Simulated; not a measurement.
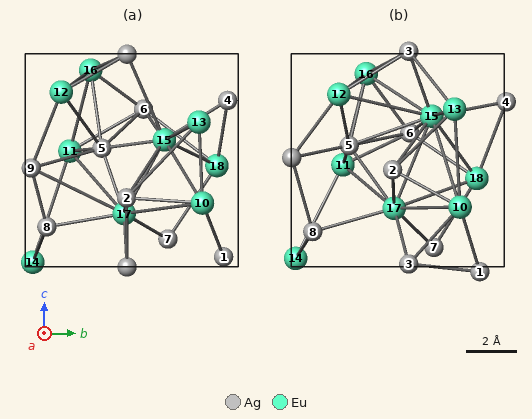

The structure of an amorphous cell of composition EuAg (coarse preliminary run) before (left) and after (right) a relaxation, at one scale.

The picture is a ball-and-stick view of the cell of the calculation, seen along the a axis.

Level of theory: DFT PBE, scalar-relativistic, plane waves, PAW.

The input:
```yaml
crystal:
  lattice:
    - [8.6216575065, 0.0, 0.0]
    - [0.0, 8.6216575065, 0.0]
    - [0.0, 0.0, 8.6216575065]
  atoms:
    - { symbol: Ag, position: [0.7023521088, 0.9316805366, 0.0460755331] }
    - { symbol: Ag, position: [0.85331537, 0.4753303884, 0.3231814503] }
    - { symbol: Ag, position: [0.7025285625, 0.4779839664, 0.9983897924] }
    - { symbol: Ag, position: [0.4780187034, 0.9504594303, 0.7812316856] }
    - { symbol: Ag, position: [0.418734897, 0.3593792594, 0.5566898032] }
    - { symbol: Ag, position: [0.1597856593, 0.5552421624, 0.7402186278] }
    - { symbol: Ag, position: [0.2425265686, 0.669752483, 0.1295166074] }
    - { symbol: Ag, position: [0.4812180486, 0.1008812611, 0.1870916631] }
    - { symbol: Ag, position: [0.6022221594, 0.0278068847, 0.4635916909] }
    - { symbol: Eu, position: [0.9315898113, 0.8324288834, 0.2987711534], spin: 7.53 }
    - { symbol: Eu, position: [0.1086133818, 0.2092455366, 0.5432930702], spin: 7.53 }
    - { symbol: Eu, position: [0.7533828711, 0.1687207742, 0.8205037485], spin: 7.53 }
    - { symbol: Eu, position: [0.9682430879, 0.8159861091, 0.6792253031], spin: 7.53 }
    - { symbol: Eu, position: [0.0589095054, 0.0347235712, 0.0208590274], spin: 7.53 }
    - { symbol: Eu, position: [0.5537463407, 0.6534500024, 0.5958746305], spin: 7.53 }
    - { symbol: Eu, position: [0.3019831653, 0.3069519365, 0.9234852219], spin: 7.53 }
    - { symbol: Eu, position: [0.4887375085, 0.464481085, 0.2494990985], spin: 7.53 }
    - { symbol: Eu, position: [0.2806863062, 0.900307295, 0.4749680934], spin: 7.53 }
basis:
  ecutwfc: 420
kpoints:
  mp_grid: { grid: [1, 1, 1] }
hamiltonian:
  xc: pbe
scf:
  occupations: { method: gaussian, width: 0.1 }
  lower_state_search: "off"
  convergence: { dr2_threshold: 0.0001 }
output:
  forces: true
  stress: false
  eigenvalues: true
  populations: true
magnetization:
  spin_polarized: true
relax:
  adjacent_minimum: "off"
  f_tol: 0.3
  max_steps: 10
```

Launched with:
```bash
dft run input.yaml --threads 8 --pin off --max-ram 14336MiB --backend cpu --events-out ev --progress --plain --runs-dir out
```

Describe what moved and what it gained.

Answer. The relaxation stopped without meeting its thresholds, so the last structure isn't shown to be converged. It used up its limit of 10 steps. The atom that moves furthest is Ag2 (1.26 Å along [−1 0 2]). Largest moves by element: Ag 1.26 Å, Eu 0.96 Å. The cell stays as it was. Among the contacts that change: Ag1–Eu15 4.739 → 3.195 Å, Ag4–Ag5 4.054 → 2.886 Å, Ag3–Eu10 4.466 → 3.305 Å, Ag3–Eu13 4.617 → 3.516 Å. New near contacts form, among them: Ag1–Eu15 (4.74 → 3.19 Å), Ag3–Eu10 (4.47 → 3.30 Å), Ag4–Ag5 (4.05 → 2.89 Å), Eu15–Eu16 (4.65 → 3.75 Å). Near contacts open, among them: Ag1–Eu14 (3.21 → 4.19 Å). Bond angles that change, for instance: Eu13–Ag6–Eu16 157.2° → 107.3°, Eu11–Ag6–Eu15 98.5° → 133.3°, Ag4–Ag1–Eu13 77.4° → 106.6°. After 9 geometry steps the energy has fallen by 344 meV per atom. The largest force component goes from 1.4 to 0.64 eV/Å.

Limits of the set-up: the k-point mesh may be coarse for a cell with partly filled bands; 4f states are treated without a Hubbard U.

Timing: the PBE relaxation behind this (18 atoms in its input) lasted 77 s of wall time on 8 threads of Arm Neoverse V2, with a peak memory of 1.2 GiB. The host was shared, and the program was a development build.
